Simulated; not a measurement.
Consider CuO.

```
Cu O
1.0
     2.81729    0.00000    0.00000
    -1.40864    2.43984    0.00000
     0.00000    0.00000    2.74953
Cu O
1 1
Cartesian
  0.0000 0.0000 0.0000
  1.4087 0.8133 1.3748
```

Space group P-6m2; a generated structure, not necessarily the stable one; built by placing these elements on a known structure type; computed pressure about 3 GPa in this cell.

Theory: Kohn-Sham DFT of a periodic cell, PBE, built-in PAW.

Q: What can the converged valence pseudo-density and electron localisation function tell about the bonding?

A: Cu–O (2.13 Å): ρ at the midpoint is about 0.43 e/Å³; the ELF peaks at about 0.80 in the valence shell of O, 0.6 Å from its nucleus, and is about 0.15 at the midpoint (no localised pair shows between them).

Q: Does the calculation make it a metal, or give it a gap?

A: It has no gap at the Fermi level in this calculation; for some compounds with open d or f shells that is a failure of the functional, or of the magnetic order tried, and not a property.

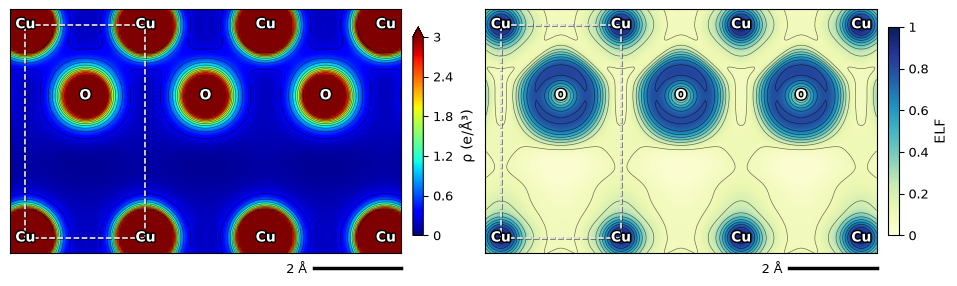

Computed valence pseudo-density and electron localisation function on the (110) plane of the conventional cell, in this order. 

The density is the valence pseudo-density of a PAW calculation; it isn't the true density close to the nuclei.

A run of the PBE single point behind this (2 atoms in its input) took 0.85 s of wall time on 2 threads of AMD EPYC 9R45 (Zen 5), with a peak memory of 0.34 GiB. Launch command: `dft run input.yaml --threads 2 --pin off --max-ram 5120MiB --backend cpu --events-out ev --progress --plain --runs-dir out`. The host was shared, and the program was a development build.
